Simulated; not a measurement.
Input file:

```
crystal:
  lattice:
    - [4.9309046446, 0.0, 0.0]
    - [0.0, 4.9309046446, 0.0]
    - [0.0, 0.0, 4.9309046446]
  atoms:
    - { symbol: Si, position: [1.0, 0.0, 0.0] }
    - { symbol: Si, position: [0.5, 0.5, 0.5] }
    - { symbol: Si, position: [0.25, 0.0, 0.5] }
    - { symbol: Si, position: [0.75, 0.0, 0.5] }
    - { symbol: Si, position: [0.5, 0.25, 1.0] }
    - { symbol: Si, position: [0.5, 0.75, 1.0] }
    - { symbol: Si, position: [0.0, 0.5, 0.25] }
    - { symbol: Si, position: [0.0, 0.5, 0.75] }
hamiltonian:
  xc: revpbe
  pseudopotentials:
    kind: paw
    paw:
      Si: "pseudopotentials/Si.paw"
basis:
  ecutwfc: 420
  fft_grid_basis: typed
kpoints:
  mp_grid: { grid: [7, 7, 7], shift: [0, 0, 0] }
magnetization:
  spin_polarized: false
scf:
  occupations: { method: fermi_dirac, width: 0.1 }
output:
  write_density: true
  write_potential: true
  elf: true
  volumetric_format: npy
```

Command:

```sh
dft run input.yaml --threads 4 --pin off --max-ram 8192MiB --backend cpu --events-out ev --progress --plain --runs-dir out
```

Below, planes, directions and counts refer to the conventional cell (a = 4.93 Å, b = 4.93 Å, c = 4.93 Å, α = 90.00°, β = 90.00°, γ = 90.00°).

Space group Pm-3n; set up as Si, A15; a generated structure, not necessarily the stable one.

The calculation used DFT, revPBE, plane waves (420 eV) with PAW, scalar-relativistic.

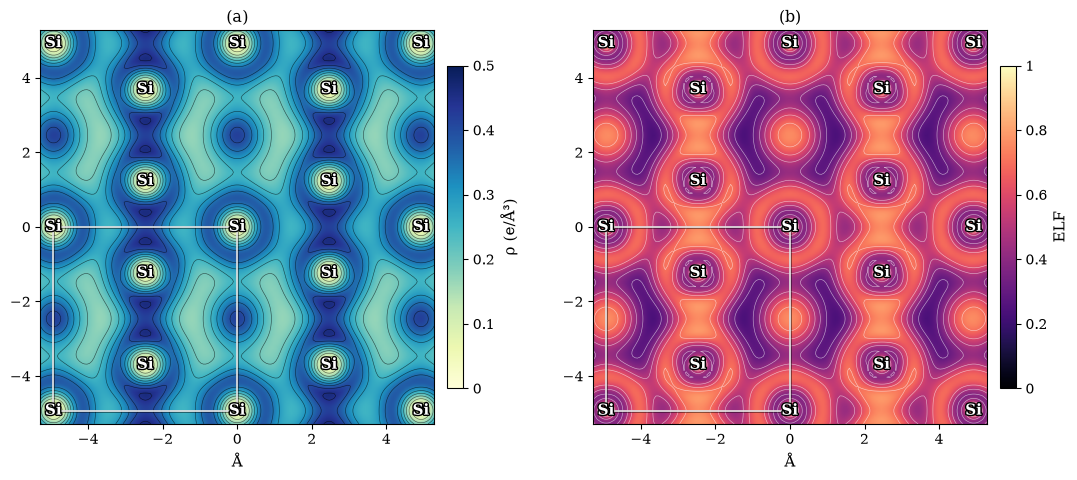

Si. (a) valence charge density (pseudo); (b) electron localisation function on the (010) plane of the conventional cell.

The density is the valence pseudo-density of a PAW calculation; it isn't the true density close to the nuclei.

Read the bonding off the picture.

Atoms in the plane: Si.
Si–Si (2.47 Å): ρ at the midpoint is about 0.42 e/Å³; the ELF peaks at about 0.80 between the atoms.
Between the atoms the lowest density in this plane is 0.17 e/Å³.

Does the calculation make it a metal, or give it a gap?

It has no gap at the Fermi level in this calculation.

The run behind this (8 atoms in its input) took 0.95 s (wall time) on 4 threads of Arm Neoverse V2, with a peak memory of 0.39 GiB. The host was shared with other jobs. The program was a development build.
